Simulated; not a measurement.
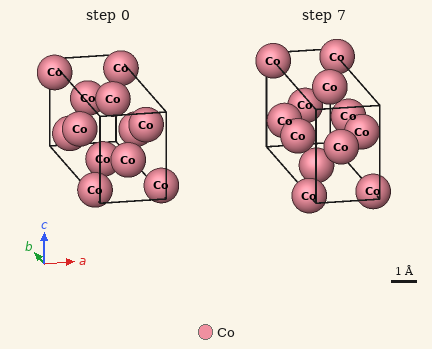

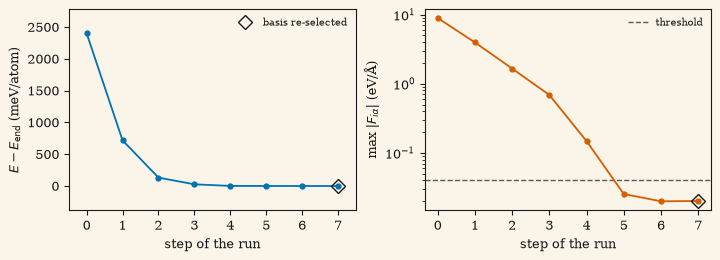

First and last geometry of a relaxation of crystalline Co (built on the black phosphorus_64 type) (coarse preliminary run), with the history of the run. The picture is a spheres-only view of the conventional cell (2 times the calculation's cell), seen slightly off an axis. Lengths and directions refer to the drawn axes.

Case: black phosphorus type (Cmce, No. 64).

These are results of DFT r2SCAN, scalar-relativistic, plane waves, PAW, not measurements.

Input file:
```yaml
crystal:
  lattice:
    - [1.3926417893, -4.4177458573, 0.0]
    - [1.3926417893, 4.4177458573, 0.0]
    - [0.0, 0.0, 3.6856622581]
  atoms:
    - { symbol: Co, position: [0.098, 0.902, 0.91], spin: 1.7 }
    - { symbol: Co, position: [0.598, 0.402, 0.59], spin: 1.7 }
    - { symbol: Co, position: [0.902, 0.098, 0.09], spin: 1.7 }
    - { symbol: Co, position: [0.402, 0.598, 0.41], spin: 1.7 }
basis:
  ecutwfc: 500
kpoints:
  mp_grid: { grid: [6, 6, 6] }
hamiltonian:
  xc: r2scan
scf:
  occupations: { method: gaussian, width: 0.1 }
  lower_state_search: "off"
output:
  forces: true
  stress: true
  eigenvalues: true
  populations: true
magnetization:
  spin_polarized: true
relax:
  adjacent_minimum: "off"
  f_tol: 0.04
  max_steps: 70
  cell: { stress_tol: 0.4 }
```

**Did the run converge, and what did it change?**

It converged. The largest moves relative to the cell, 0.48 Å, are those of Co1, Co2, Co3 and Co4. Co3 goes along [0 1 −2]. The drawn cell changes as follows: a 2.785 → 2.683 Å (−3.7 %), b 8.835 → 8.696 Å (−1.6 %), c 3.686 → 3.976 Å (+7.9 %); the volume changes by +2.3 %. Some distances before and after: Co1–Co3 3.097 → 2.403 Å, Co1–Co2 1.825 → 2.397 Å, Co1–Co3 (another image) 1.854 → 2.354 Å, Co1–Co2 (another image) 2.867 → 2.400 Å. New near contacts form: Co1–Co3 (3.10 → 2.40 Å), Co2–Co4 (3.10 → 2.40 Å). Bond angles that change, for instance: Co2–Co1–Co2 99.5° → 68.1°, Co2–Co1–Co3 103.4° → 90.0°. The space group (tolerance 0.01 Å) goes from Cmce (No. 64) to Fmmm (No. 69). The energy falls by 2402 meV per atom in 6 accepted moves (7 points after the start). Largest force component: 8.9 eV/Å at the start, 0.02 eV/Å at the end. The pressure goes from 96.83 to −0.21 GPa. The SCF was repeated once at an unchanged geometry on a basis and grid sized afresh for the cell, which shifted the energy by 0.6 meV per atom at most. The run took roughly 4 core-minutes on a shared host.
